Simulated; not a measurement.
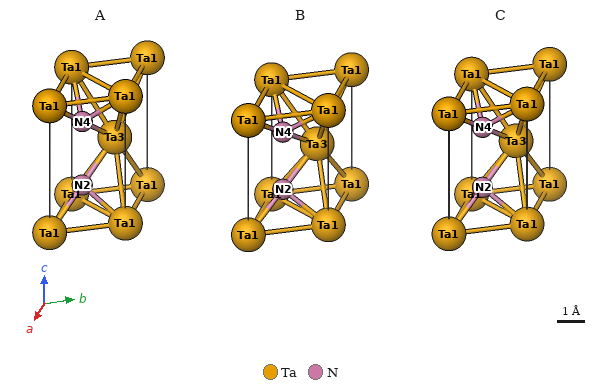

3 geometries from one relaxation of a crystal of TaN (a generated structure, set up in P6_3/mmc), in shuffled order. Style: ball-and-stick. Shown: the cell of the calculation, from a free direction.

Case: stacking AB.

All numbers below come from an electronic-structure code, DFT PBE, scalar-relativistic, plane waves, PAW. Settings: plane-wave cutoff 420 eV; k-point mesh 12 × 12 × 9; occupations gaussian; smearing width 0.1 eV; no spin polarisation; cell and atoms relaxed; force threshold 0.01 eV/Å; at most 45 steps.

### Order the frames from highest to lowest energy.

B, C, A. They are steps 0, 1, 8, at +226 meV per atom, +72.3 meV per atom relative to the last. No atom moves by more than 0.005 Å relative to the cell. The volume changes by −0.3 %, with a = b 3.130 → 2.967 Å (−5.2 %), c 5.079 → 5.632 Å (+10.9 %). Near-neighbour distances that change, for instance: Ta1–Ta3 3.117 → 3.296 Å, Ta1–Ta1 3.130 → 2.967 Å, N2–Ta3 2.209 → 2.218 Å. Among the angles between lasting bonds that change: Ta1–N4–Ta1 90.2° → 84.0°, Ta1–N4–Ta3 89.8° → 96.0°. The space group stays P6_3/mmc (No. 194). After 6 accepted moves (8 points after the start) the energy has fallen by 226 meV per atom. All forces vanish by symmetry, so only the cell relaxes. The pressure goes from 0.69 to 0.00 GPa. At 2 points the geometry stayed and the basis and grid were re-selected for the new cell (energy shift of 4.4 meV per atom at most each time). Cost: 36 s on 1 thread of Arm Neoverse V2, with other jobs on the host, peak memory 0.38 GiB.
